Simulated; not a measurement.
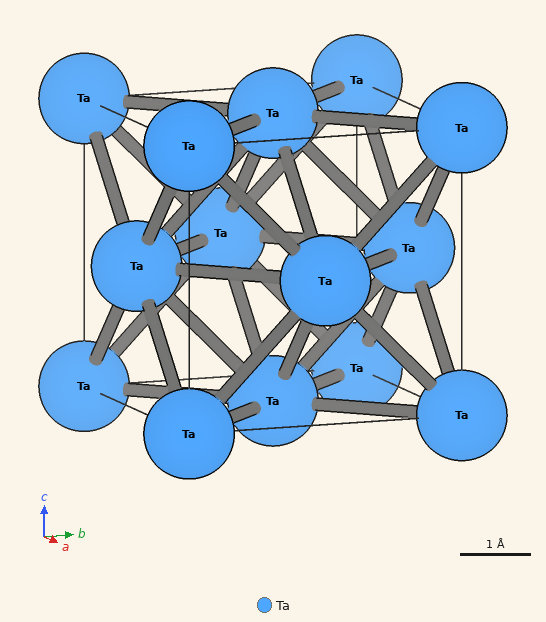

Fig. 1: The structure as given in the input (ball-and-stick view of the cell 4 times as large as that of the calculation, set on its symmetry axes, seen slightly off an axis). Near neighbours in the crystal (not all of them lie inside the picture): Ta has 12 Ta at 2.98 Å.

# Ta: geometry relaxation

The run: geometry relaxation of Ta (Fm-3m, 1 atom in the cell). Method and program: DFT, PBE, PAW with the program's default frozen-core files, scalar-relativistic, no spin polarisation.

The structure was built on a prototype by a generator; it need not be a known phase. It belongs to a series of runs on one base structure; here: fcc relaxed under pressure, PAW files.

### What the program printed
```
Engine: dft, x86_64-unknown-linux-gnu
Pseudopotentials: kind: paw
Pseudopotential: Ta, paw, valence charge 13, recommended cutoff 420 eV (normal), Ta.paw
Functional definition: PBE
  parameter kappa = 0.804
  parameter beta = 0.06672455060314922
  exchange = pbe_x(kappa = kappa, mu = beta*pi^2/3)
  correlation = pbe_c(beta = beta)
Crystal: 1 atoms, lattice volume = 18.657 Å³
Basis set: ecut = 420 eV, 339 PW (Γ), exchange–correlation on 40×40×40 points (8 copies of the dense FFT grid, shifted against one another)
Bands: 11, of which v1, the nominal top of the filled ones, is band 7 counted from 1 (6 counted from 0)
Symmetry: 48 space group operations
Space group: Fm-3m (ITA 225), of the structure as read, at distance tolerance 2.7e-5 Å
k-points: 145 of 4096
Non-local potential: Ta, projectors of the file, l = 0: 3, l = 1: 2, l = 2: 2, l = 3: 1
PAW form: soft (Blöchl's): semilocal exchange-correlation on the pseudo side does not see the compensation charge
PAW one-centre angular grid: Ta, 590 points (default); XC on 64 Gauss nodes
Initial density: superposition of atomic densities (neutral atoms: chi_scale 0, normalization atom), corrected by the library's trained network
Initial wavefunctions: pseudopotential atomic-orbital guess
Functional: x = pbe(κ = 0.804, μ = 0.2195149727645171), c = pbe(β = 0.06672455060314922)
SCF iter   1: F=—  HF=-9932.015087 eV  |F-HF|=—  |Δ(HF+E_count)|=         —  Δρ=2.94e-3  dr2=6.97e-4  ethr=1.77e-3  ⟨swp⟩=5.9  Hψ=9206  notcnv=0
preconditioner: auto → none  [metal: Δε(μ)=0.023 eV  Ē_g=7.882 eV  σ=0.050 eV  W_gap=0.12  n_scr=0 (ndim 8)  ℏωp=19.2 eV  f_vac=0.000  D(μ)=1.31/eV (n_scr^D=14)]
SCF iter   2: F=—  HF=-9932.015272 eV  |F-HF|=—  |Δ(HF+E_count)|=   1.85e-4  Δρ=1.59e-3  dr2=1.79e-4  ethr=5.36e-6  ⟨swp⟩=2.6  Hψ=3566  notcnv=0
SCF iter   3: F=—  HF=-9932.015394 eV  |F-HF|=—  |Δ(HF+E_count)|=   1.22e-4  Δρ=2.18e-4  dr2=3.78e-6  ethr=1.38e-6  ⟨swp⟩=2.0  Hψ=1912  notcnv=0
SCF iter   4: F=—  HF=-9932.015389 eV  |F-HF|=—  |Δ(HF+E_count)|=   4.37e-6  Δρ=7.80e-5  dr2=3.22e-7  ethr=2.91e-8  ⟨swp⟩=2.0  Hψ=2477  notcnv=0
iter 5 did not close the SCF: its close was put off for the readings that it lacked (scf_convergence_deferred on its scf_iter line)
SCF iter   5: F=-9932.015389 eV  HF=-9932.015389 eV  |F-HF|=2.33e-9  |Δ(HF+E_count)|=   1.06e-7  Δρ=1.07e-5  dr2=1.51e-8  ethr=2.48e-9  ⟨swp⟩=2.0  Hψ=2487  notcnv=0
SCF iter   6: F=-9932.015389 eV  HF=-9932.015389 eV  |F-HF|=9.90e-10  |Δ(HF+E_count)|=   1.10e-9  Δρ=6.03e-6  dr2=2.23e-9  ethr=1.16e-10  ⟨swp⟩=5.4  Hψ=7958  notcnv=0
SCF 1 converged in 6 iterations: F = -9932.015389 eV  dr2 = 2.23e-9
  greatest PAW one-centre occupation: 0.999 electrons in one spin orbital (limit 2), on the Ta atom at site 0 (counted from 0), in its partial waves of l = 0
relax step   1: F+E_penalty+E_count = -9932.01538927 eV  Δ(F+E_penalty+E_count) = +0.000e0 eV  max|allowed force component| = 0.000e0 eV/Å  Δτ_max = 0.0000 Å  P = +1.951 GPa  Ω = 18.657 Å³  (6 SCF iters, dr2 threshold 1.00e-7 eV, accepted)
Crystal: 1 atoms, lattice volume = 18.639 Å³
Initial density: handed on by an earlier stage of this run
Initial wavefunctions: those handed on with the density
iter 1 solved again at ethr=1.91e-9 eV; its pass at ethr=3.10e-3 eV (dr2=2.48e-7 eV) is discarded
SCF iter   1: F=—  HF=-9932.015172 eV  |F-HF|=—  |Δ(HF+E_count)|=         —  Δρ=3.09e-5  dr2=1.25e-7  ethr=1.91e-9  ⟨swp⟩=2.4  Hψ=11011  notcnv=0
preconditioner: auto → none  [metal: Δε(μ)=0.026 eV  Ē_g=7.886 eV  σ=0.050 eV  W_gap=0.13  n_scr=0 (ndim 8)  ℏωp=19.2 eV  f_vac=0.000  D(μ)=1.31/eV (n_scr^D=14)]
SCF iter   2: F=—  HF=-9932.015170 eV  |F-HF|=—  |Δ(HF+E_count)|=   2.42e-6  Δρ=1.20e-5  dr2=1.15e-8  ethr=9.62e-10  ⟨swp⟩=2.7  Hψ=2365  notcnv=0
SCF iter   3: F=-9932.015170 eV  HF=-9932.015170 eV  |F-HF|=8.84e-10  |Δ(HF+E_count)|=   1.25e-8  Δρ=2.83e-6  dr2=5.17e-10  ethr=4.61e-11  ⟨swp⟩=6.9  Hψ=6780  notcnv=0
SCF 2 converged in 3 iterations: F = -9932.015170 eV  dr2 = 5.17e-10
relax step   2: F+E_penalty+E_count = -9932.01517002 eV  Δ(F+E_penalty+E_count) = +2.192e-4 eV  max|allowed force component| = 0.000e0 eV/Å  Δτ_max = 0.0000 Å  P = +2.140 GPa  Ω = 18.639 Å³  energy of the carried Pulay correction = +6.743e-6 eV  (3 SCF iters, dr2 threshold 6.00e-9 eV, rejected (line search))
Crystal: 1 atoms, lattice volume = 18.652 Å³
iter 1 solved again at ethr=9.60e-10 eV; its pass at ethr=3.10e-3 eV (dr2=1.25e-7 eV) is discarded
SCF iter   1: F=—  HF=-9932.015337 eV  |F-HF|=—  |Δ(HF+E_count)|=         —  Δρ=2.10e-5  dr2=6.30e-8  ethr=9.60e-10  ⟨swp⟩=2.5  Hψ=11060  notcnv=0
preconditioner: auto → none  [metal: Δε(μ)=0.025 eV  Ē_g=7.881 eV  σ=0.050 eV  W_gap=0.13  n_scr=0 (ndim 8)  ℏωp=19.2 eV  f_vac=0.000  D(μ)=1.31/eV (n_scr^D=14)]
SCF iter   2: F=—  HF=-9932.015334 eV  |F-HF|=—  |Δ(HF+E_count)|=   2.44e-6  Δρ=7.85e-6  dr2=4.80e-9  ethr=4.84e-10  ⟨swp⟩=2.6  Hψ=2229  notcnv=0
SCF iter   3: F=—  HF=-9932.015334 eV  |F-HF|=—  |Δ(HF+E_count)|=   4.52e-9  Δρ=2.00e-6  dr2=2.34e-10  ethr=3.69e-11  ⟨swp⟩=2.1  Hψ=1872  notcnv=0
SCF iter   4: F=-9932.015334 eV  HF=-9932.015334 eV  |F-HF|=1.82e-12  |Δ(HF+E_count)|=  4.51e-10  Δρ=6.50e-8  dr2=7.19e-13  ethr=1.00e-12  ⟨swp⟩=4.1  Hψ=6773  notcnv=0
SCF 3 converged in 4 iterations: F = -9932.015334 eV  dr2 = 7.19e-13
relax step   3: F+E_penalty+E_count = -9932.01533446 eV  Δ(F+E_penalty+E_count) = +5.482e-5 eV  max|allowed force component| = 0.000e0 eV/Å  Δτ_max = 0.0000 Å  P = +2.000 GPa  Ω = 18.652 Å³  energy of the carried Pulay correction = +1.747e-6 eV  (4 SCF iters, accepted)
Initial wavefunctions: pseudopotential atomic-orbital guess (no wavefunctions were taken with the density)
iter 1 solved again at ethr=6.82e-8 eV; its pass at ethr=3.10e-3 eV (dr2=8.87e-6 eV) is discarded
SCF iter   1: F=—  HF=-9932.015336 eV  |F-HF|=—  |Δ(HF+E_count)|=         —  Δρ=5.91e-7  dr2=6.41e-11  ethr=6.82e-8  ⟨swp⟩=3.1  Hψ=13405  notcnv=0
eigensolver tolerance schedule: the retry pair's looser diagonalisation over-reported the residual by 138236.79 of it (diagonalisation noise at an unbounded share of the residual, at the tolerance the schedule requests for it); recorded, not acted on — ethr = c·dr2/N_el stays at c = 1.0e-1
SCF iter   2: F=—  HF=-9932.015334 eV  |F-HF|=—  |Δ(HF+E_count)|=   1.62e-6  Δρ=3.58e-7  dr2=2.75e-11  ethr=1.00e-12  ⟨swp⟩=2.9  Hψ=3135  notcnv=0
SCF iter   3: F=—  HF=-9932.015334 eV  |F-HF|=—  |Δ(HF+E_count)|=    0.00e0  Δρ=1.96e-7  dr2=7.24e-12  ethr=1.00e-12  ⟨swp⟩=1.0  Hψ=1595  notcnv=0
SCF iter   4: F=-9932.015334 eV  HF=-9932.015334 eV  |F-HF|=3.64e-12  |Δ(HF+E_count)|=  1.46e-11  Δρ=1.05e-7  dr2=1.80e-12  ethr=1.00e-12  ⟨swp⟩=5.5  Hψ=6049  notcnv=0
SCF 4 converged in 4 iterations: F = -9932.015334 eV  dr2 = 1.80e-12
relax step   4: F+E_penalty+E_count = -9932.01533446 eV  Δ(F+E_penalty+E_count) = +1.819e-12 eV  max|allowed force component| = 0.000e0 eV/Å  Δτ_max = 0.0000 Å  P = +2.000 GPa  Ω = 18.652 Å³  stress off target by 1.71e-4 GPa  SCF on the basis re-selected at this cell (its energy is not comparable with the rows above)  (4 SCF iters)
```

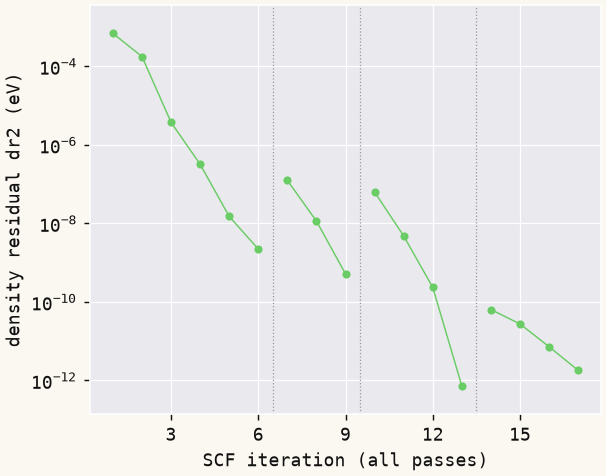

Fig. 2: Convergence of the self-consistent field: density residual dr2 against the SCF iteration. The dotted lines part the SCF passes of the relaxation: geometry steps, rejected trials and re-solves on a re-selected basis. The passes take 6, 3, 4 and 4 iterations.

```
basis re-selected at this cell: Δ(F+E_penalty+E_count) = +1.819e-12 eV, ΔP = -0.000 GPa vs the last step (what re-selecting the basis moved, of the pressure what is left beyond the Pulay correction that the steps carried, after the strain that the cell walked since its last selection, with what the two solves' SCF thresholds leave and, on support functions, any second-order correction that the steps lacked; it is no measure of the basis error at this ecutwfc). This SCF's stress stands 1.71e-4 GPa from its target on what of the cell is left free (relax.cell.stress_tol is 3.00e-2 GPa) and its largest allowed force component is 0.00e0 eV/Å (relax.f_tol is 5.00e-3 eV/Å): within both
SCF converged after 4 iterations
Free energy (F): -9932.015334 eV
Harris-Foulkes:  -9932.015334 eV  (|F-HF|=3.64e-12)
Internal energy: -9932.004836 eV  (E = F + TS)
E sigma→0 (E₀):  -9932.010085 eV
Entropy (-TS):   -0.010498 eV (-10.498 meV/atom)
Fermi energy:    18.272304 eV
--- Per-component energies (eV) ---
  E_band       = -113.084573
  E_kinetic    = 365.080458
  E_local      = -567.084225  (includes V_loc(G=0)·N_el)
  E_nonlocal   = 14.244138
  E_hartree    = 195.447234
  E_xc         = -218.164263
  E_vxc        = -203.637273  (∫ρ·V_xc dr)
  E_paw        = -8396.364428  (= ΣΔE_a)
  E_vpaw       = -112.582328  (= ΣTr[D̂ρ^β])
  E_aug_tail   = 0.000158  (compensation charges beyond the density's cutoff)
  E_ewald      = -1325.163908
  E_smearing   = -0.010498  (= −TS)
  E_closure    = 0.000000  (closes the sum)
  Σ components = -9932.015334   (vs F -9932.015334, Δ=0.00e0)
--- Forces (eV/Å), atoms counted from 1 ---
  atom   1  Ta     0.00000000    -0.00000000     0.00000000
  max |Σ_I F_I| component: 9.86e-32 eV/Å
--- Stress (GPa, compression-positive) ---
        1.999829      -0.000000      -0.000000
       -0.000000       1.999829      -0.000000
       -0.000000      -0.000000       1.999829
  P = ⅓ Tr σ = 1.9998 GPa (19.998 kbar)
--- Band table (eV; the first three rows and the last of 145) ---
  k-point 0: bands = ["-49.2753", "-15.2727", "-15.2727", "-15.2727", "10.1401", "18.7260", "18.7260", "18.7260", "21.7555", "21.7555", "30.4417"]
  k-point 1: bands = ["-49.2718", "-15.3151", "-15.2780", "-15.2780", "10.2976", "18.5880", "18.8017", "18.8017", "21.6804", "21.6804", "30.7698"]
  k-point 2: bands = ["-49.2620", "-15.4347", "-15.2933", "-15.2933", "10.7503", "18.2423", "18.9898", "18.9898", "21.5251", "21.5251", "31.5958"]
  k-point 144: bands = ["-49.1539", "-15.9549", "-15.9549", "-15.6634", "15.4977", "17.1127", "17.1127", "20.2725", "24.8212", "28.1429", "28.6091"]
--- Relaxed structure (3 steps of the walk, 2 accepted, 1 SCFs on fresh bases) ---
  F+E_penalty+E_count = -9932.01533446 eV   max|allowed force component| = 0.000e0 eV/Å   (the final SCF, on the basis selected at the relaxed cell)
  cell:  # Å, volume = 18.6524 Å³
    - [-3.18460752055974e-36, 2.104918036024883, 2.104918036024883]
    - [2.104918036024883, -3.662298648643705e-35, 2.104918036024883]
    - [2.104918036024883, 2.104918036024883, -7.961518801399356e-36]
  atoms:
    - { symbol: Ta, position: [0.0, 0.0, 0.0] }
```

### File rho_z.tsv
```
# z_ang	rho[e/angstrom^3]
# format = dft-planar-average/11
# lattice	-0.000000000	2.104918036	2.104918036
# lattice	2.104918036	-0.000000000	2.104918036
# lattice	2.104918036	2.104918036	-0.000000000
# sites	1
# site	73	0.000000000	0.000000000	0.000000000
0.000000	1.239233e0
0.148840	1.218788e0
0.297680	1.148711e0
0.446521	1.017665e0
0.595361	8.355788e-1
0.744201	6.384116e-1
0.893041	4.682376e-1
1.041881	3.504909e-1
1.190721	2.866336e-1
1.339562	2.594446e-1
1.488402	2.520440e-1
1.637242	2.594446e-1
1.786082	2.866336e-1
1.934922	3.504909e-1
2.083763	4.682376e-1
2.232603	6.384116e-1
2.381443	8.355788e-1
2.530283	1.017665e0
2.679123	1.148711e0
2.827963	1.218788e0
```

### Trajectory as extended XYZ (Å, eV, eV/Å), 4 frames, from step=1 to step=4
```
1
Lattice="0.0000 2.1051 2.1051 2.1051 0.0000 2.1051 2.1051 2.1051 0.0000" Properties=species:S:1:pos:R:3:forces:R:3 step=1 energy=-9932.01539 pressure_GPa=1.95
Ta    0.0000    0.0000    0.0000    0.0000   0.0000   0.0000
1
Lattice="0.0000 2.1044 2.1044 2.1044 0.0000 2.1044 2.1044 2.1044 0.0000" Properties=species:S:1:pos:R:3:forces:R:3 step=2 energy=-9932.01517 pressure_GPa=2.14 accepted=F
Ta    0.0000    0.0000    0.0000    0.0000   0.0000   0.0000
1
Lattice="0.0000 2.1049 2.1049 2.1049 0.0000 2.1049 2.1049 2.1049 0.0000" Properties=species:S:1:pos:R:3:forces:R:3 step=3 energy=-9932.01533 pressure_GPa=2.00
Ta    0.0000    0.0000    0.0000    0.0000   0.0000   0.0000
1
Lattice="0.0000 2.1049 2.1049 2.1049 0.0000 2.1049 2.1049 2.1049 0.0000" Properties=species:S:1:pos:R:3:forces:R:3 step=4 energy=-9932.01533 pressure_GPa=2.00
Ta    0.0000    0.0000    0.0000    0.0000   0.0000   0.0000
```

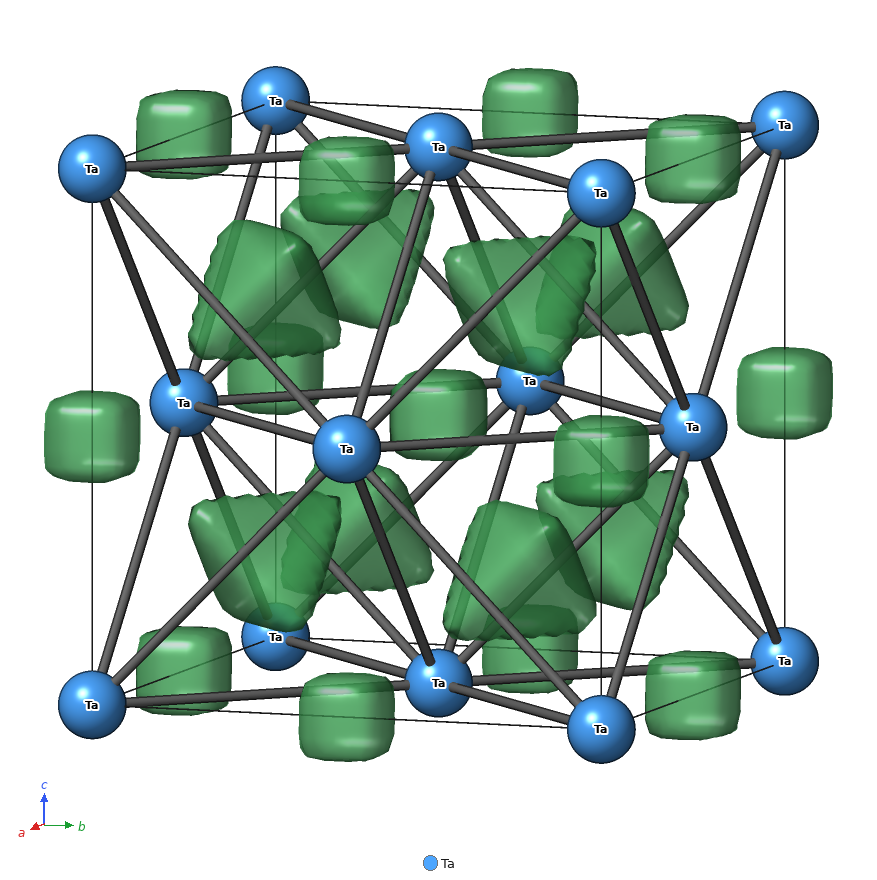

Fig. 3: Isosurface of the electron localisation function at 0.5 (green), seen slightly off an axis. Only the valence region is drawn (cores and ρ < 0.01 e/Å³ removed). Sticks mark near contacts. The outline is the cell set on symmetry axes. Along the contacts the grid gives the following. Ta–Ta (2.98 Å): the ELF is about 0.30 at the midpoint (no localised pair between them). The plotted fields are those of the smooth pseudo-waves, so they aren't physical inside the PAW spheres.

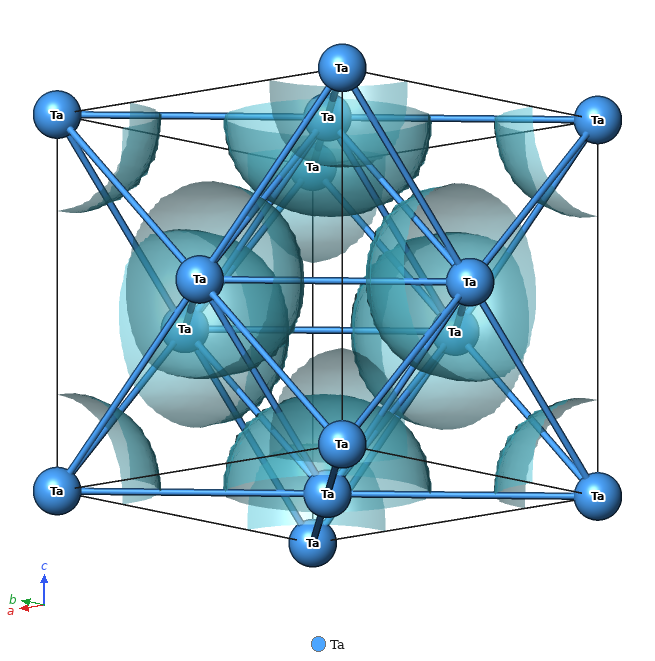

Fig. 4: Isosurface of the valence charge density (pseudo) at 0.4 e/Å³ (cyan), seen at an oblique angle. Sticks mark near contacts. The outline is the cell set on symmetry axes. At this value the density breaks into separate islands; it holds about 75 % of the electrons treated as valence (semicore included). It is pinched off along the Ta–Ta (2.98 Å) contacts. On the grid the lowest density along these lines, outside the cores, is 0.27 e/Å³ (Ta–Ta, 2.98 Å).

The run was set up as follows.

### Input
```yaml
crystal:
  lattice:
    - [0.0, 2.1050905935, 2.1050905935]
    - [2.1050905935, 0.0, 2.1050905935]
    - [2.1050905935, 2.1050905935, 0.0]
  atoms:
    - { symbol: Ta, position: [0.0, 0.0, 0.0] }
kpoints:
  mp_grid: { grid: [16, 16, 16] }
scf:
  occupations: { method: fermi_dirac, width: 0.05 }
hamiltonian:
  xc: pbe
  pseudopotentials: { kind: paw }
output:
  forces: true
  stress: true
  eigenvalues: true
  write_density: true
  write_potential: true
  elf: true
  volumetric_format: npy
relax:
  f_tol: 0.005
  max_steps: 40
  cell: { p_target: 2.0, stress_tol: 0.03 }
```

Run as:
```bash
dft run input.yaml --threads 1 --pin off --max-ram 3584MiB --backend cpu --events-out ev --progress --plain --runs-dir out
```

### Key numbers

```tsv
quantity	value
outcome	converged
space group (tolerance 0.01 Å)	Fm-3m (225)
electrons treated	13
free energy	−9932.0153 eV
Fermi energy	18.272 eV
pressure	2.00 GPa
final volume	18.65 Å³
largest force (length of the vector) at the end	under 0.001 eV/Å
final cell	a = 2.977 Å, b = 2.977 Å, c = 2.977 Å, α = 60.00°, β = 60.00°, γ = 60.00°
hardware	1 thread of Intel Xeon @ 2.90GHz (Ice Lake), 64 GiB of memory available, shared host
wall time	7.2 s
peak memory	0.36 GiB
```

### Notes

Spin–orbit coupling is left out, which matters for Ta.
